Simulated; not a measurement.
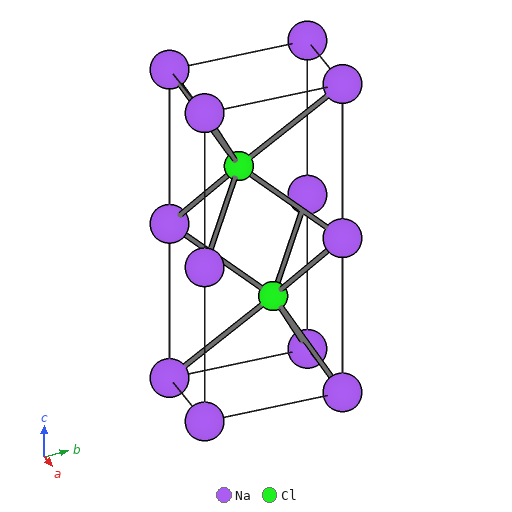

System: NaCl, space group P6_3/mmc (No. 194) (cell built by us, not taken from a database). The picture shows the cell.

Starting cell:
```yaml
crystal:
  lattice:
    - [3.88223, 0.00000, 0.00000]
    - [-1.94111, 3.36211, 0.00000]
    - [0.00000, 0.00000, 6.74689]
  atoms:
    - { symbol: Na, position: [0.00000, 0.00000, 0.00000] }
    - { symbol: Na, position: [0.00000, 0.00000, 0.50000] }
    - { symbol: Cl, position: [0.33333, 0.66667, 0.25000] }
    - { symbol: Cl, position: [0.66667, 0.33333, 0.75000] }
```

Method: Born effective charges by linear response at the zone centre, in units of the proton charge, Cartesian axes of the given cell; DFT, PBEsol, plane waves, PAW. Level: PBEsol, no spin polarisation.

- periodic directions: 3
- potentials: PAW
- wave cutoff: 420 eV
- k mesh: 6×6×4

Predict the mean Born effective charge of each atom. The cases: Na 1; Na 2; Cl 1; Cl 2.

All are equal in size, 1.09 e, and the charges add up to 0.00 e. The diagonal components of each atom differ by at most 0.03 e.

```csv
atom,mean Born effective charge (e),Born charge xx (e),Born charge zz (e)
Na 1,1.09,1.08,1.114
Na 2,1.09,1.08,1.114
Cl 1,-1.09,-1.08,-1.114
Cl 2,-1.09,-1.08,-1.114
```

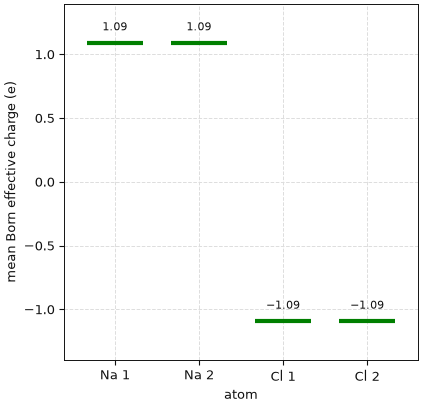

Run time: the PBEsol phonon run behind this took 44 s (wall time) on 2 threads of Arm Neoverse V1. Command: `dft run input.yaml --threads 2 --pin off --max-ram 2211MiB --backend cpu --events-out ev --progress --plain --runs-dir out`. The host was shared, so the time is rough. The program was a development build.
